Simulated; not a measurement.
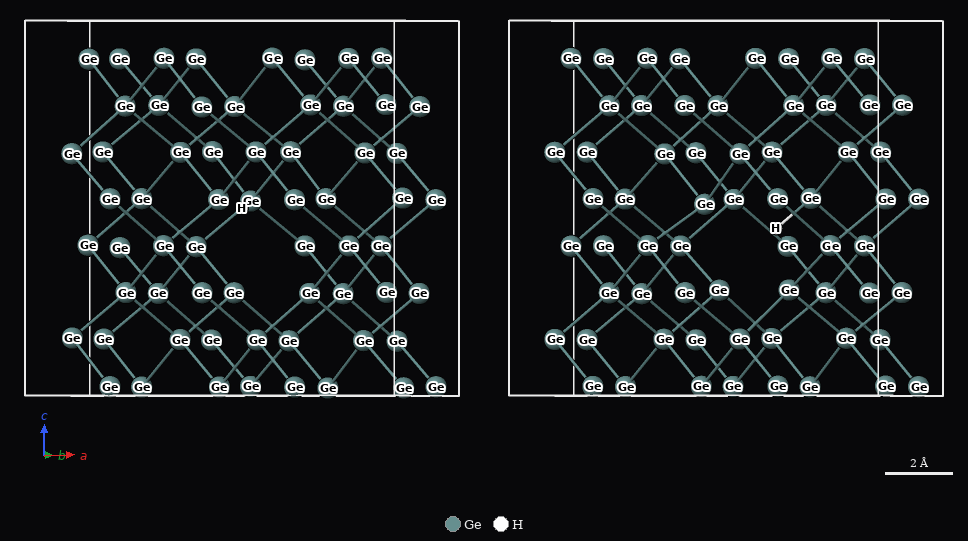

Two geometries of a defect cell of composition Ge$_{63}$H (cell charge +1), drawn at one scale. One is the start of a relaxation, the other its converged end. Style: ball-and-stick. Shown: the cell of the calculation (origin shifted), from a free direction.

All numbers below come from DFT, PBEsol, PAW, plane waves. Set-up: plane-wave cutoff 420 eV; k-point mesh 1 × 1 × 1; mesh shifted by (0.25, 0.25, 0.25); no spin polarisation; atoms relaxed in a fixed cell; force threshold 0.03 eV/Å; at most 80 steps.

Q: Which geometry has the lower energy?

A: The right one is the relaxed one. The largest move is that of the H atom, 1.89 Å along [3 −1 −1]. By element the largest moves are H 1.89 Å, Ge 0.22 Å. The lattice vectors keep their values. Some distances before and after: Ge–H 2.570 → 1.572 Å, Ge–Ge 2.395 → 2.508 Å, Ge–Ge 2.399 → 2.491 Å, Ge–Ge 2.418 → 2.509 Å. New near contacts form, among them: Ge–H (2.57 → 1.57 Å). Among the angles between lasting bonds that change: Ge–Ge–Ge 109.3° → 114.0°, Ge–Ge–Ge 109.2° → 104.6°, Ge–Ge–Ge 110.9° → 106.5°. Over 11 geometry steps the energy falls by 2.717 eV per cell of the calculation. Largest force component: 1.2 eV/Å at the start, 0.017 eV/Å at the end.

Limits of the set-up: the cell is charged, on a uniform background, and energies carry no finite-size correction.

The PBEsol relaxation behind this (64 atoms in its input) took 18 s of wall time on one NVIDIA GB300 GPU, with 8 threads of Arm Neoverse V2. Command: `dft run in.yaml --threads 8 --pin off --max-ram 118750MiB --runs-dir r --events-out ev --progress --plain --backend cuda --devices 0,`. The host was shared, so the time is rough. The program was a development build.
